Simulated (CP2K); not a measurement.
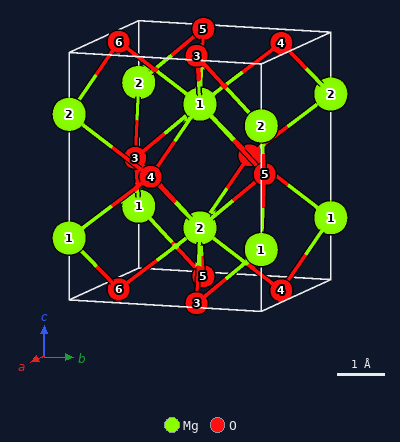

Fig. 1: The structure as given in the input (ball-and-stick view of the cell 2 times as large as that of the calculation, set on its symmetry axes, seen slightly off an axis; atoms are numbered from 1 in the order of the input). Near neighbours in the crystal (not all of them lie inside the picture): Mg has 8 O at 2.20 Å; O has 4 Mg at 2.20 Å and 1 O at 1.48 Å.

**Run report: MgO2, geometry relaxation (part 1 of 4)**

The run: geometry relaxation of MgO2 (I4/mcm, 6 atoms in the cell). Method and program: DFT, PBE, Gaussian and plane waves, basis SZV-MOLOPT-SR-GTH, GTH potentials (CP2K 2026.2).

The structure was built on a prototype by a generator; it need not be a known phase. The geometry comes from this level: r2SCAN.

Input:
```
&GLOBAL
 PROJECT run
 RUN_TYPE CELL_OPT
 PRINT_LEVEL LOW
&END GLOBAL
&MOTION
 &CELL_OPT
  OPTIMIZER BFGS
  KEEP_SPACE_GROUP T
  KEEP_SYMMETRY F
  EXTERNAL_PRESSURE [bar] 0.0
  PRESSURE_TOLERANCE [bar] 300
  MAX_FORCE 3e-4
  MAX_ITER 30
 &END CELL_OPT
 &PRINT
  &CELL
  &END CELL
  &FORCES
  &END FORCES
  &STRESS
  &END STRESS
 &END PRINT
&END MOTION
&FORCE_EVAL
 METHOD QS
 STRESS_TENSOR ANALYTICAL
 &DFT
  BASIS_SET_FILE_NAME BASIS_MOLOPT
  POTENTIAL_FILE_NAME GTH_POTENTIALS
  &QS
   EXTRAPOLATION USE_GUESS
  &END QS
  &MGRID
   CUTOFF 400
   REL_CUTOFF 50
  &END MGRID
  &XC
   &XC_FUNCTIONAL PBE
   &END XC_FUNCTIONAL
  &END XC
  &KPOINTS
   SCHEME MONKHORST-PACK 5 5 5
   SYMMETRY F
   FULL_GRID F
  &END KPOINTS
  &SCF
   ADDED_MOS 12
   EPS_SCF 1e-6
   MAX_SCF 80
   &DIAGONALIZATION
   &END DIAGONALIZATION
   &MIXING
    METHOD BROYDEN_MIXING
    ALPHA 0.3
   &END MIXING
   &SMEAR
    METHOD FERMI_DIRAC
    ELECTRONIC_TEMPERATURE [K] 232
   &END SMEAR
   &PRINT
    &ITERATION_INFO
    &END ITERATION_INFO
   &END PRINT
  &END SCF
 &END DFT
 &SUBSYS
  &CELL
   A 4.10205924 0.00000000 0.00000000
   B -0.57518838 4.06153276 0.00000000
   C -1.76343543 -2.03076638 3.09728484
  &END CELL
  &COORD
   SCALED
   Mg 0.25000000 0.25000000 0.00000000
   Mg 0.75000000 0.75000000 0.00000000
   O 0.11979491 0.61979491 0.73958982
   O 0.61979491 0.88020509 0.50000000
   O 0.88020509 0.38020509 0.26041018
   O 0.38020509 0.11979491 0.50000000
  &END COORD
  &KIND Mg
   BASIS_SET SZV-MOLOPT-SR-GTH
   POTENTIAL GTH-PBE
  &END KIND
  &KIND O
   BASIS_SET SZV-MOLOPT-SR-GTH
   POTENTIAL GTH-PBE
  &END KIND
 &END SUBSYS
 &PRINT
  &STRESS_TENSOR
  &END STRESS_TENSOR
  &FORCES
  &END FORCES
 &END PRINT
&END FORCE_EVAL
```

Command:
```bash
cp2k.psmp -i run.inp
```

What the program printed:
```
i80mq1

 CP2K| version string:                                       CP2K version 2026.2
 CP2K|            -lib tblite libvori libbqb
 CP2K| Input file name                                                   run.inp

 GLOBAL| Force Environment number                                              1
 GLOBAL| Cholesky decomposition library                                ScaLAPACK
 GLOBAL| Direct generalized diagonalization requested                          F
 GLOBAL| Matrix multiplication library                                 ScaLAPACK

 GENERATE|  Preliminary Number of Bonds generated:                             0
 GENERATE|  Achieved consistency in connectivity generation.

 *******************************************************************************
 *******************************************************************************
 **                                                                           **
 **     #####                         ##              ##                      **
 **    ##   ##            ##          ##              ##                      **
 **   ##     ##                       ##            ######                    **
 **   ##     ##  ##   ##  ##   #####  ##  ##   ####   ##    #####    #####    **
 **   ##     ##  ##   ##  ##  ##      ## ##   ##      ##   ##   ##  ##   ##   **
 **   ##  ## ##  ##   ##  ##  ##      ####     ###    ##   ######   ######    **
 **    ##  ###   ##   ##  ##  ##      ## ##      ##   ##   ##       ##        **
 **     #######   #####   ##   #####  ##  ##  ####    ##    #####   ##        **
 **           ##                                                    ##        **
 **                                                                           **
 **                                                ... make the atoms dance   **
 **                                                                           **
 **                      J. Chem. Phys. 152, 194103 (2020)                    **
 **                                                                           **
 *******************************************************************************

 *** available. The full set of unoccupied MOs will be used. Use           ***
 *** 'ADDED_MOS -1' to always use all available MOs and to get rid of this ***
 *** warning.                                                              ***

 TOTAL NUMBERS AND MAXIMUM NUMBERS

  Total number of            - Atomic kinds:                                   2
                             - Atoms:                                          6
                             - Shell sets:                                     6
                             - Shells:                                        14
                             - Primitive Cartesian functions:                 34
                             - Cartesian basis functions:                     26
                             - Spherical basis functions:                     26

  Maximum angular momentum of- Orbital basis functions:                        1
                             - Local part of the GTH pseudopotential:          2
                             - Non-local part of the GTH pseudopotential:      1

 SCF PARAMETERS         Density guess:                                    ATOMIC
                        --------------------------------------------------------
                        max_scf:                                              80
                        max_scf_history:                                       0
                        max_diis:                                              4
                        --------------------------------------------------------
                        eps_scf:                                        1.00E-06
                        eps_scf_history:                                0.00E+00
                        eps_diis:                                       1.00E-01
                        eps_eigval:                                     1.00E-05
                        --------------------------------------------------------
                        level_shift [a.u.]:                             0.000000
                        added MOs                                         4    0
                        --------------------------------------------------------
                        Mixing method:                            BROYDEN_MIXING
                                                charge density mixing in g-space
                        --------------------------------------------------------
                        Smear method:                                FERMI_DIRAC
                        Electronic temperature [K]:                        232.0
                        Electronic temperature [a.u.]:                  7.35E-04
                        Accuracy threshold:                             1.00E-10
                        --------------------------------------------------------
                        No outer SCF

 CELL_OPT| Pressure tolerance [bar]:                                       300.0
 CELL_OPT| Keep volume of cell:                                               NO
 CELL_OPT| Keep angles between the cell vectors:                              NO
 CELL_OPT| Keep cell symmetry:                                                NO
 CELL_OPT| Constraint:                                                      NONE

 BFGS| Use rational function optimization for step estimation:                NO
 BFGS| Use model Hessian for initial guess:                                   NO
 BFGS| Restart Hessian:                                                       NO
 BFGS| Trust radius:                                                       0.472

 -------------------------------------------------------------------------------
 ----                   SPACE GROUP SYMMETRY INFORMATION                    ----
 -------------------------------------------------------------------------------
 SPGR| SPACE GROUP NUMBER:                                                   140
 SPGR| INTERNATIONAL SYMBOL:                                              I4/mcm
 SPGR| POINT GROUP SYMBOL:                                                 4/mmm
 SPGR| SCHOENFLIES SYMBOL:                                                D4h^18
 SPGR| NUMBER OF SYMMETRY OPERATIONS:                                         16
 SPGR| NUMBER OF UNIQUE ROTATIONS:                                            16
 SPGR| NUMBER OF REDUCED SYMMETRY OPERATIONS:                                 16
 SPGR| NUMBER OF PARTICLES AND SYMMETRIZED PARTICLES:                  6       6
 SPGR| NUMBER OF ATOMS AND SYMMETRIZED ATOMS:                          6       6
 SPGR| NUMBER OF SHELLS AND SYMMETRIZED SHELLS:                        0       0

 *******************************************************************************
 ***                     STARTING   CELL   OPTIMIZATION                      ***
 ***                                   BFGS                                  ***
 *******************************************************************************

 CELL| Volume [angstrom^3]:                                            51.602772
 CELL| Vector a [angstrom]:       4.102     0.000     0.000   |a| =     4.102059
 CELL| Vector b [angstrom]:      -0.575     4.062     0.000   |b| =     4.102059
 CELL| Vector c [angstrom]:      -1.763    -2.031     3.097   |c| =     4.102059
 CELL| Angle (b,c), alpha [degree]:                                   115.460598
 CELL| Angle (a,c), beta  [degree]:                                   115.460598
 CELL| Angle (a,b), gamma [degree]:                                    98.060544
 CELL| Numerically orthorhombic:                                              NO
 CELL| Periodicity                                                           XYZ

 Extrapolation method: initial_guess

 Number of electrons:                                                         44
 Number of occupied orbitals:                                                 22
 Number of molecular orbitals:                                                26

 Number of orbital functions:                                                 26
 Number of independent orbital functions:                                     26

 SCF WAVEFUNCTION OPTIMIZATION

  ------------------------------------------------------------------------------
     1 NoMix/Diag. 0.30E+00    0.5     1.87161146      -191.3769348137 -1.91E+02
     2 Broy./Diag. 0.30E+00    0.7     0.12922169      -186.3772959455  5.00E+00
     3 Broy./Diag. 0.30E+00    0.7     0.40568172      -189.7591843901 -3.38E+00
     4 Broy./Diag. 0.30E+00    0.7     0.02106274      -190.4687058334 -7.10E-01
     5 Broy./Diag. 0.30E+00    0.7     0.00422038      -190.3918826841  7.68E-02
     6 Broy./Diag. 0.30E+00    0.7     0.00060087      -190.3760204018  1.59E-02
     7 Broy./Diag. 0.30E+00    0.7     0.00056144      -190.3757495819  2.71E-04
     8 Broy./Diag. 0.30E+00    0.7     0.00001078      -190.3765003235 -7.51E-04
     9 Broy./Diag. 0.30E+00    0.7     0.00001503      -190.3760952611  4.05E-04
    10 Broy./Diag. 0.30E+00    0.7     0.00000035      -190.3760995170 -4.26E-06

  *** SCF run converged in    10 steps ***

  Electronic density on regular grids:        -44.0000106239       -0.0000106239
  Core density on regular grids:               43.9999999994       -0.0000000006
  Total charge density on r-space grids:       -0.0000106246
  Total charge density g-space grids:          -0.0000106246

  Overlap energy of the core charge distribution:               0.00000000000001
  Self energy of the core charge distribution:               -458.79823873174479
  Core Hamiltonian energy:                                    138.00100640086384
  Hartree energy:                                             162.51697684948587
  Exchange-correlation energy:                                -32.09584403556933
  Electronic entropic energy:                                  -0.00000000000000
  Fermi energy:                                                 0.47094476407087

  Total energy:                                              -190.37609951696442
  Total energy (extrapolated to T->0):                       -190.37609951696442

 ENERGY| Total FORCE_EVAL ( QS ) energy [hartree]           -190.376096620750843

 FORCES| Atomic forces [hartree/bohr]
 FORCES|   Atom     x               y               z               |f|
 FORCES|      1  3.33598238E-04 -2.89685716E-04 -1.47778575E-09   4.41820776E-04
 FORCES|      2 -3.33598238E-04  2.89685716E-04  1.47779385E-09   4.41820776E-04
 FORCES|      3 -4.22214773E-05 -4.86217170E-05  7.75239868E-02   7.75240135E-02
 FORCES|      4  5.83715635E-02 -5.06875066E-02 -2.75068210E-10   7.73075853E-02
 FORCES|      5  4.22214773E-05  4.86217170E-05 -7.75239868E-02   7.75240135E-02
 FORCES|      6 -5.83715635E-02  5.06875066E-02  2.75059876E-10   7.73075853E-02
 FORCES| Sum     1.71043735E-14 -8.01372857E-14 -1.31165109E-14
 FORCES| Total atomic force                                       8.29854626E-14

 STRESS| Analytical stress tensor [bar]
 STRESS|                        x                   y                   z
 STRESS|      x        2.91355494446E+05  -8.75546568850E+04  -6.57040975455E+03
 STRESS|      y       -8.75546568850E+04   2.66556771281E+05  -7.56646316837E+03
 STRESS|      z       -6.57040975455E+03  -7.56646316837E+03   3.55114397377E+05
 STRESS| 1/3 Trace                                             3.04342221035E+05
 STRESS| Determinant                                           2.48200356125E+16

 STRESS| Eigenvectors and eigenvalues of the analytical stress tensor [bar]
 STRESS|                        1                   2                   3
 STRESS| Eigenvalues   1.89919945265E+05   3.55722297025E+05   3.67384420815E+05
 STRESS|      x           0.654457137171     -0.039700870692      0.755056088296
 STRESS|      y           0.753670646978     -0.045719277733     -0.655660204319
 STRESS|      z           0.060550899994      0.998165110846      0.000000073282

 SPGR STRESS| Symmetrized stress tensor [GPa]
 SPGR STRESS|                        x                   y                   z
 SPGR STRESS|      x        2.87857866787E+01  -8.45174566637E+00   1.58314730617E-15
 SPGR STRESS|      y       -8.45174566637E+00   2.63919387865E+01   5.47994492735E-16
 SPGR STRESS|      z        1.78251183008E-15   7.47359016645E-16   3.61249408431E+01
 SPGR STRESS| 1/3 Trace                                             3.04342221027E+01
 SPGR STRESS| Determinant                                           2.48641001177E+04

 SPGR STRESS| Eigenvectors and eigenvalues of the symmetrized stress tensor [GPa]
 SPGR STRESS|                        1                   2                   3
 SPGR STRESS| Eigenvalues   1.90527844913E+01   3.61249408431E+01   3.61249409739E+01
 SPGR STRESS|      x           0.655660193735     -0.000000004825      0.755056097486
 SPGR STRESS|      y           0.755056097486      0.000000004190     -0.655660193735
 SPGR STRESS|      z          -0.000000000000      1.000000000000      0.000000006390

 OPT| **************************************************************************
 OPT| Step number                                                              0
 OPT| Optimization method                                                   BFGS
 OPT| Total energy [hartree]                                     -190.3760966208
 OPT| Internal pressure [bar]                                  304342.2210274489
 OPT| Used time [s]                                                        7.962
 OPT| **************************************************************************
 OPT| Estimated peak process memory [MiB]                                    245

 --------------------------
 OPTIMIZATION STEP:      1
 --------------------------

 CELL| Volume [angstrom^3]:                                            52.809327
 CELL| Vector a [angstrom]:       4.124     0.000     0.000   |a| =     4.124351
 CELL| Vector b [angstrom]:      -0.582     4.083     0.000   |b| =     4.124353
 CELL| Vector c [angstrom]:      -1.763    -2.031     3.136   |c| =     4.131326
 CELL| Angle (b,c), alpha [degree]:                                   115.238725
 CELL| Angle (a,c), beta  [degree]:                                   115.267495
 CELL| Angle (a,b), gamma [degree]:                                    98.113459
 CELL| Numerically orthorhombic:                                              NO
 CELL| Periodicity                                                           XYZ

 Extrapolation method: initial_guess

 Number of electrons:                                                         44
 Number of occupied orbitals:                                                 22
 Number of molecular orbitals:                                                26

 Number of orbital functions:                                                 26
 Number of independent orbital functions:                                     26

 SCF WAVEFUNCTION OPTIMIZATION
```

The PBE relaxation behind this (6 atoms in its input) took 1.8 min of wall time on 2 threads of Arm Neoverse V1. The host was shared, so the time is rough.
